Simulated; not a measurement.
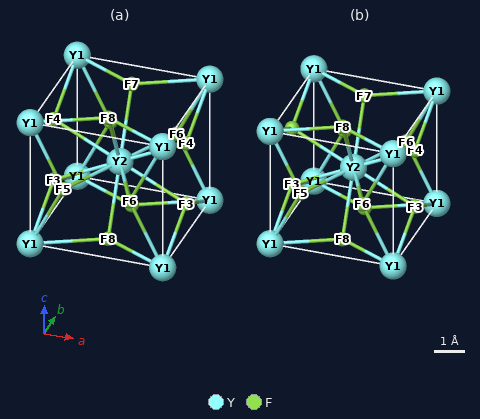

The structure of solid YF3 (built on the A15_223 type) (coarse preliminary run) before (left) and after (right) a relaxation, at one scale.

The picture is a ball-and-stick view of the cell of the calculation, seen from a free direction.

Case: A15 type (Pm-3n, No. 223).

Level of theory: DFT PBE, scalar-relativistic, plane waves, PAW.

The input:
```yaml
crystal:
  lattice:
    - [4.7890745947, 0.0, 0.0]
    - [0.0, 4.7890745947, 0.0]
    - [0.0, 0.0, 4.7890745947]
  atoms:
    - { symbol: "Y", position: [0.0, 0.0, 0.0] }
    - { symbol: "Y", position: [0.5, 0.5, 0.5] }
    - { symbol: F, position: [0.0, 0.5, 0.25] }
    - { symbol: F, position: [0.0, 0.5, 0.75] }
    - { symbol: F, position: [0.25, 0.0, 0.5] }
    - { symbol: F, position: [0.75, 0.0, 0.5] }
    - { symbol: F, position: [0.5, 0.75, 0.0] }
    - { symbol: F, position: [0.5, 0.25, 0.0] }
basis:
  ecutwfc: 420
kpoints:
  mp_grid: { grid: [4, 4, 4] }
hamiltonian:
  xc: pbe
scf:
  occupations: { method: gaussian, width: 0.1 }
  lower_state_search: "off"
output:
  forces: true
  stress: true
  eigenvalues: true
relax:
  adjacent_minimum: "off"
  f_tol: 0.04
  max_steps: 70
  cell: { stress_tol: 0.4 }
```

Run as
```bash
dft run input.yaml --threads 1 --pin off --max-ram 2560MiB --backend cpu --events-out ev --progress --plain --runs-dir out
```

**What changed between the two?**

After 5 accepted moves (7 points after the start) the energy has fallen by 1.593 eV per cell of the calculation. All forces vanish by symmetry, so only the cell relaxes. The pressure goes from −18.82 to −0.01 GPa. At 2 points the geometry stayed and the basis and grid were re-selected for the new cell (energy shift of 24.3 meV per cell of the calculation at most each time). The atoms keep their places relative to the cell (all moves are under 0.005 Å). The drawn cell changes as follows: a = b = c 4.789 → 4.443 Å (−7.2 %); the volume changes by −20.1 %. Some distances before and after: Y1–F3 2.677 → 2.484 Å. The space group stays Pm-3n (No. 223). The run took 10 s on 1 thread of Intel(R) Xeon(R) 6975P-C (Granite Rapids) (shared host), peak memory 0.44 GiB.
